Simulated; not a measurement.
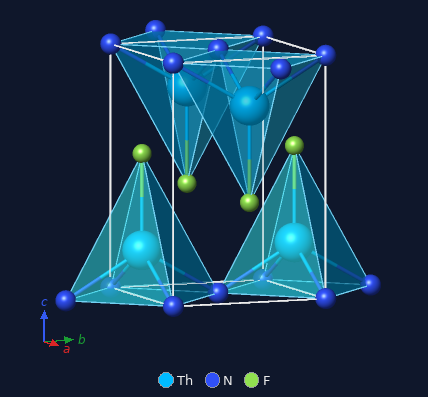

This polyhedral model is shown slightly off an axis. The box is the conventional unit cell; atoms on or close to its faces, edges and corners are drawn wherever they repeat. Some neighbours outside the box are added.

ThNF, PbFCl type, space group P4/nmm (No. 129), a = 4.066 Å, b = 4.066 Å, c = 6.052 Å, α = 90.00°, β = 90.00°, γ = 90.00°. It goes back to a structure type filled with these elements by a generator (whether the compound takes this form wasn't checked). Earlier steps of the study may have refined or changed the cell and positions. It went into a calculation with the program.

This one geometry was computed with an electronic-structure code (DFT, plane waves, PAW) at five levels of theory: LDA, r2SCAN, PBEsol, PBE with spin-orbit coupling and HSE06.

Which level gives the highest pressure at this volume, and what does that say about its equilibrium volume?

Answer. Highest: PBE with spin-orbit coupling (-0.3 GPa), which points to the largest equilibrium volume. Lowest, with the smallest volume: LDA (-7.4 GPa). Levels within 0.5 GPa of each other can't be told apart.

How does the band gap change with the level of theory?

Answer. LDA: a gap of 2.26 eV on the k-mesh; PBEsol: a gap of 2.39 eV on the k-mesh; PBE with spin-orbit coupling: a gap of 2.49 eV on the k-mesh; r2SCAN: a gap of 2.88 eV on the k-mesh; HSE06: a gap of 3.69 eV on the k-mesh.

Collect the results in a table.

Answer.
| level | cutoff (eV) | k-mesh of the run's cell | gap (eV) | pressure (GPa) |
| --- | --- | --- | --- | --- |
| LDA | 420 | 6×6×4 | 2.26 | -7.4 |
| r2SCAN | 500 | 6×6×4 | 2.88 | -1.4 |
| PBEsol | 420 | 6×6×4 | 2.39 | -4.3 |
| PBE with spin-orbit coupling | 420 | 6×6×4 | 2.49 | -0.3 |
| HSE06 | 420 | 4×4×4 | 3.69 | -2.5 |

Gaps are taken on the k-mesh, the band path or extra points of each run.

Wall-clock times with 6 atoms in the input: LDA single point, 2 s; PBEsol single point, 2.7 s; r2SCAN single point, 5.2 s; PBE single point with spin-orbit coupling, 15 s; HSE06 single point, 44 s. They ran on 4 threads (processor not recorded). Each time covers all that its run computed. The program was a development build.
